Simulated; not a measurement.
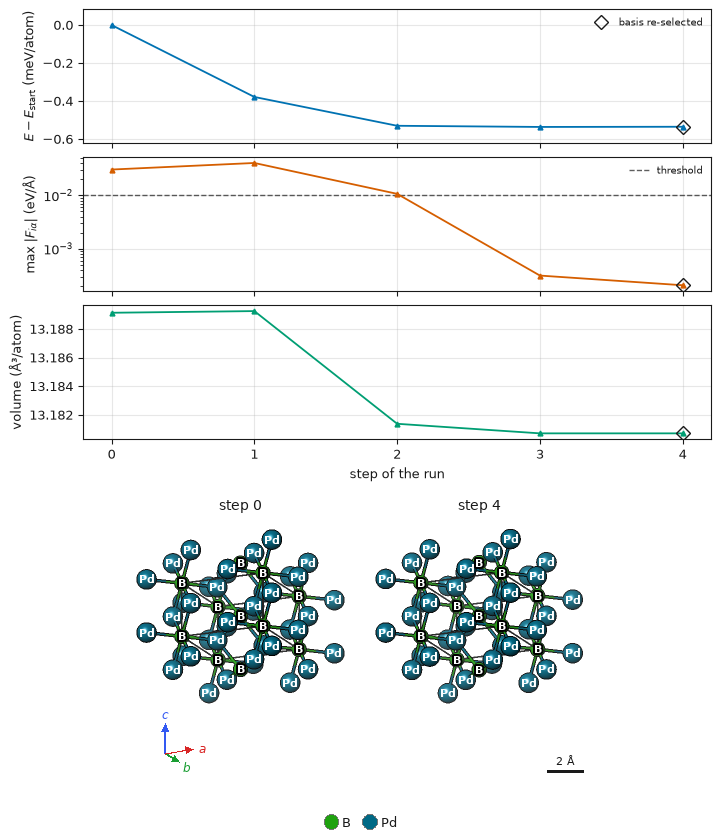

First and last geometry of a relaxation of solid BPd2 (built on the rutile_136 type), with the history of the run. Style: ball-and-stick. Shown: the cell of the calculation, from a free direction.

Case: rutile type (P4_2/mnm, No. 136).

Computed with an electronic-structure code, DFT PBE, scalar-relativistic, plane waves, PAW. (plane-wave cutoff 420 eV; k-point mesh 8 × 8 × 12; occupations gaussian; smearing width 0.1 eV; no spin polarisation; cell and atoms relaxed; force threshold 0.01 eV/Å; at most 80 steps)

Q: What do the curves and the structures tell?

A: It converged. The atoms keep their places relative to the cell (all moves are under 0.005 Å). Cell: a = b 5.021 → 4.999 Å (−0.4 %), c 3.139 → 3.165 Å (+0.8 %). Volume −0.1 %. Near-neighbour distances that change, for instance: B–Pd 2.141 → 2.130 Å, B–Pd 2.110 → 2.116 Å. The space group stays P4_2/mnm (No. 136). The energy falls by 0.5 meV per atom in 3 accepted moves (4 points after the start). Largest force component: 0.031 eV/Å at the start, 0.00021 eV/Å at the end. Pressure: 0.07 GPa at the start and 0.02 GPa at the end. The SCF was repeated once at an unchanged geometry on a basis and grid sized afresh for the cell, which shifted the energy by less than 0.05 meV per atom at most.

The PBE cell relaxation behind this (6 atoms in its input) took 48 s on one thread of Intel Xeon 6975P-C (Granite Rapids), with a peak memory of 0.59 GiB. The command was `dft run input.yaml --threads 1 --pin off --max-ram 2560MiB --backend cpu --events-out ev --progress --plain --runs-dir out`. The host was shared, so the time is rough. The program was a development build.
